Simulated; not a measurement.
Given this structure, coordinates from a relaxation with DFT r2SCAN, scalar-relativistic, plane waves, PAW; the starting structure was generated, so it need not be a known form of this composition, written in its standard cell:

```cif
data_structure
_symmetry_space_group_name_H-M 'Pm-3n'
_symmetry_Int_Tables_number 223
_cell_length_a 5.1829
_cell_length_b 5.1829
_cell_length_c 5.1829
_cell_angle_alpha 90.000
_cell_angle_beta 90.000
_cell_angle_gamma 90.000
_cell_volume 139.22
loop_
_atom_site_label
_atom_site_type_symbol
_atom_site_symmetry_multiplicity
_atom_site_Wyckoff_symbol
_atom_site_fract_x
_atom_site_fract_y
_atom_site_fract_z
_atom_site_occupancy
Ti1 Ti 2 a 0.50000 0.50000 0.50000 1
Ti2 Ti 6 c 0.25000 0.00000 0.50000 1
```

Q: What does the kinematic electron diffraction pattern along [111] look like at 200 kV (B = 0.3 Å²)?

A: The spots form a hexagonal net with both shortest vectors at d = 3.66 Å, 60.0° apart. They are -1 0 1 (itself too weak to see) and 0 -1 1 (itself too weak to see). The pattern has symmetry 6mm. Reflections such as 0 1 -1, 1 -1 0, 1 0 -1 are allowed by the space group alone, but for these atoms absent or too weak to see.

Strongest reflections with d > 1.13 Å, one of each family (|F|² from tabulated Gaussian fits of the electron scattering factors, times a small damping for the curvature of the Ewald sphere):

| hkl | d (Å) | I (strongest = 100) |
| --- | --- | --- |
| 2 -1 -1 | 2.116 | 100 |
| 3 -1 -2 | 1.385 | 38 |

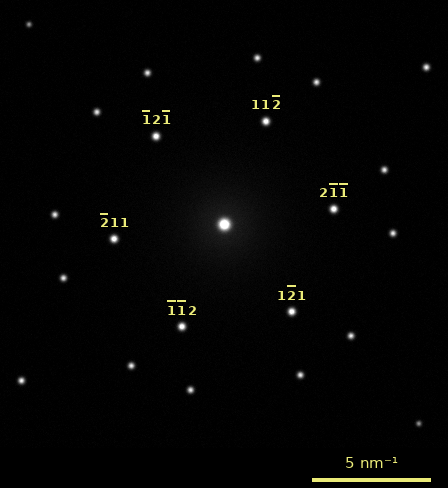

Calculated pattern, seen from the source side with [111] pointing towards the source.

Cost: the r2SCAN cell relaxation behind this (8 atoms in its input) needed 75 s of wall time on one thread (processor not recorded). The program was a development build.
